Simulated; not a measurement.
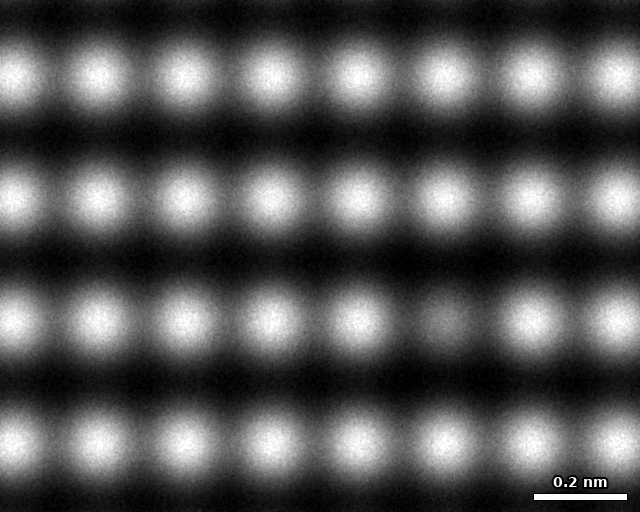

Z-contrast image of Pt (Pm-3m, No. 221) along [110]. The image is simulated as a sum over atoms of Z^1.8, blurred by a 1.28 Å probe (no channelling). The probe carries 25 % of its weight in a tail 2.5 times as wide. Shot noise was added.

The sample is 2 repeats (7.6 Å) thick. One point defect was put into the perfect crystal, without relaxing the atoms around it. Brightness is counted from the darkest point of the image. Host structure: the geometry relaxed with DFT, BLYP, plane waves (420 eV) with PAW, scalar-relativistic; the starting structure was generated, so it need not be a known form of this composition.

### Where is the defect (in Å from the left and the top edge), and what does its contrast suggest?

At about 10 Å from the left and 7 Å from the top. The column is dimmer, which points to a vacancy or a lighter atom. The column holds 2 atoms (Pt) through the sample, and one Pt atom is replaced by Ni, so its peak drops to about 55 % of that of its equals.

Timing: the BLYP relaxation behind this took 28 s (wall time) on 2 threads of Intel Xeon Platinum 8488C (Sapphire Rapids). The host was shared, and the program was a development build.
